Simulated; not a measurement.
System: Cs2ZrI6.

```
Cs Zr I
1.0
     9.82124    0.00000    0.00000
    -4.91062    8.50544    0.00000
     0.00000    0.00000    4.26801
Cs Zr I
2 1 6
Cartesian
  0.0000 5.6703 2.1340
  4.9107 2.8351 2.1340
  0.0000 0.0000 0.0000
  -3.0726 5.3219 0.0000
  -1.0608 1.8373 2.1340
  1.8380 3.1836 0.0000
  2.1216 0.0000 2.1340
  3.8498 6.6681 2.1340
  6.1451 0.0000 0.0000
```

Space group P-62m; a structure from a database of computed crystals, not necessarily the ambient phase; started from the Ba2SrI6-189 prototype, which need not be the ambient phase.

Level of theory: DFT, r2SCAN+rVV10, plane waves, PAW.

**What will maps of the valence pseudo-density and electron localisation function show?**

Zr–I (3.01 Å): ρ at the midpoint is about 0.31 e/Å³; the ELF peaks at about 0.80 in the valence shell of I, 1.3 Å from its nucleus, and is about 0.65 at the midpoint.

**Does the calculation make it a metal, or give it a gap?**

It is gapped, with a Kohn–Sham gap of 0.77 eV on the k-point mesh (the band edges may lie off the mesh, which would make the gap smaller).

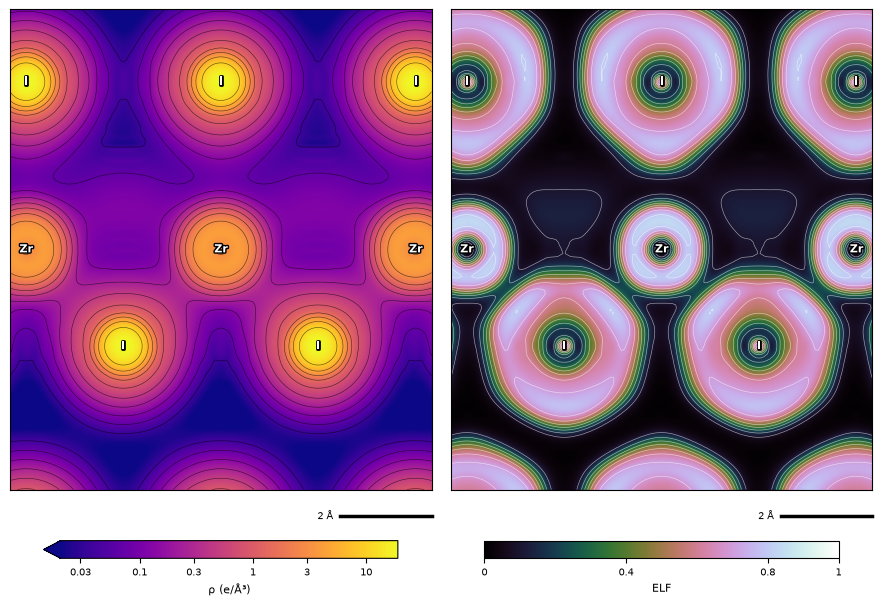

Computed valence pseudo-density and electron localisation function on the (11̄0) plane of the conventional cell, in this order. 

Core electrons are frozen (PAW), and the valence fields are smoothed inside the atomic spheres.

Run time: the r2SCAN+rVV10 relaxation behind this (9 atoms in its input) took 6.8 min of wall time on 4 threads of Arm Neoverse V2, with a peak memory of 2.2 GiB. The command was `dft run input.yaml --threads 4 --pin off --max-ram 4608MiB --backend cpu --events-out ev --progress --plain --runs-dir out`. The host was shared, and the program was a development build.
